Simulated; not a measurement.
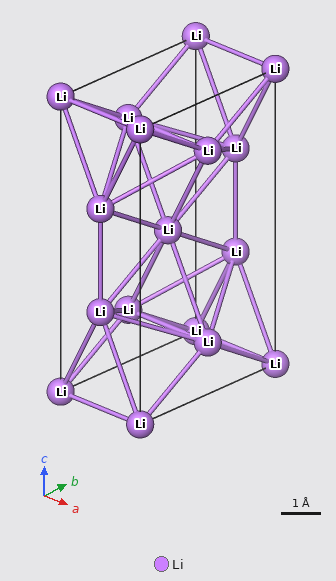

Phonons of crystalline Li (a generated structure), space group Immm (No. 71), at the zone centre. A ball-and-stick model of the conventional cell (2 times the calculation's cell), seen from a free direction. Lengths and directions refer to the drawn axes.

These are results of an electronic-structure code, DFT PBE, scalar-relativistic, plane waves, PAW, not measurements. Settings: plane-wave cutoff 420 eV; k-point mesh 18 × 18 × 18; occupations fermi dirac; smearing width 0.15 eV; no spin polarisation.

The frequencies depend somewhat on the k-mesh and the smearing.

**List the optical modes.**

The calculation's cell holds 3 atoms, so there are 6 optical modes, in 5 levels when close ones are counted together. One level is unstable (imaginary frequency).

```csv
level,symmetry,frequency (cm⁻¹),activity
1,B₃u,55i,infrared-active
2,B₂g,92,Raman-active
3,two close modes,284,not assigned
4,B₂u,291,infrared-active
5,B₁u,299,infrared-active
```

In this calculation the crystal has no gap, so free carriers would screen its infrared response.

The modes drawn as arrows (one member of each degenerate set):

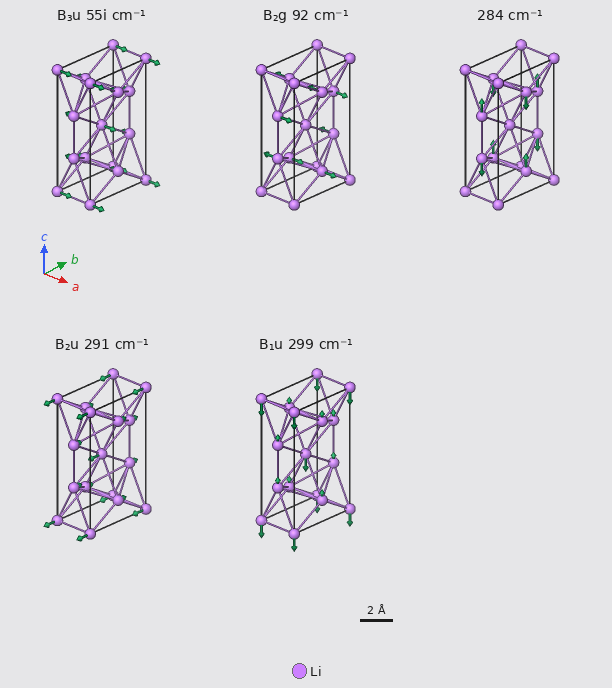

Time and hardware: the PBE phonon run behind this took 7 min (wall time) on one thread of Arm Neoverse N1, with a peak memory of 1.6 GiB. Launch command: `dft run input.yaml --threads 1 --pin off --max-ram 3072MiB --backend cpu --events-out ev --progress --plain --runs-dir out`. The host was shared with other jobs. The program was a development build.
